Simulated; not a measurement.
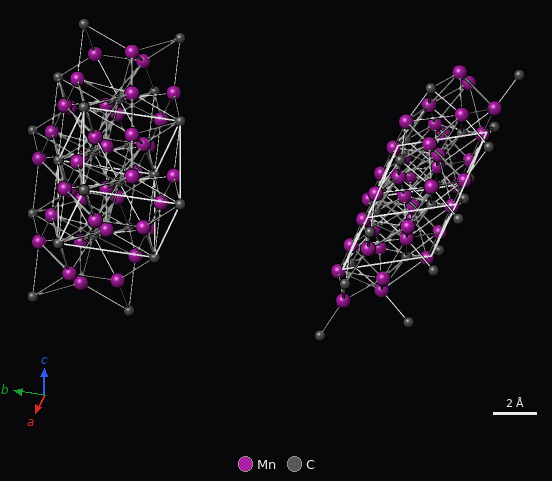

Two geometries of crystalline Mn3C (a generated structure, set up in Pm-3n) (coarse preliminary run), drawn at one scale. One is the start of a relaxation, the other its converged end. The picture is a ball-and-stick view of the cell of the calculation, repeated 2 × 1 × 2 with one cell outlined, seen from a free direction.

Computed with DFT PBE, scalar-relativistic, plane waves, PAW. Set-up: plane-wave cutoff 420 eV; k-point mesh 4 × 4 × 4; occupations gaussian; smearing width 0.1 eV; collinear spin; cell and atoms relaxed; force threshold 0.04 eV/Å; at most 70 steps.

Question: Which of the two is the end point?

Answer: The right one is the relaxed one. The energy falls by 6.850 eV per cell of the calculation in 32 accepted moves (36 points after the start). Largest force component: 0.29 eV/Å at the start, 0.039 eV/Å at the end. Pressure: −23.24 GPa at the start and 0.01 GPa at the end. The line search rejected the trial steps at points 26, 28 of the run, counted from 0. The SCF was repeated twice at an unchanged geometry on a basis and grid sized afresh for the cell, which shifted the energy by 0.145 eV per cell of the calculation at most. The largest moves relative to the cell, 0.82 Å, are those of C atoms. By element the largest moves are C 0.82 Å, Mn 0.74 Å. Cell: a 4.735 → 4.605 Å (−2.7 %), b = c 4.735 → 4.604 Å (−2.8 %), α 90.0° → 128.0°. Volume −27.5 %. Among the contacts that change: C–Mn 4.268 → 1.974 Å, Mn–Mn 4.430 → 2.361 Å, C–Mn 2.647 → 4.332 Å, C–Mn 2.647 → 1.831 Å. New near contacts form: C–Mn (4.27 → 1.97 Å), Mn–Mn (4.43 → 2.36 Å). Bond angles that change, for instance: Mn–Mn–C 63.4° → 168.2°, Mn–C–Mn 180.0° → 90.8°, Mn–C–Mn 66.4° → 141.0°. The space group (tolerance 0.01 Å) goes from Pm-3n (No. 223) to Ama2 (No. 40). The program noted that the starting moments weren't kept. The run may lie on a higher electronic state than the lowest, so the end point isn't shown to be the ground-state structure. The run took 58 min on 1 thread of Intel(R) Xeon(R) Processor @ 2.70GHz, with other jobs on the host, peak memory 0.75 GiB.
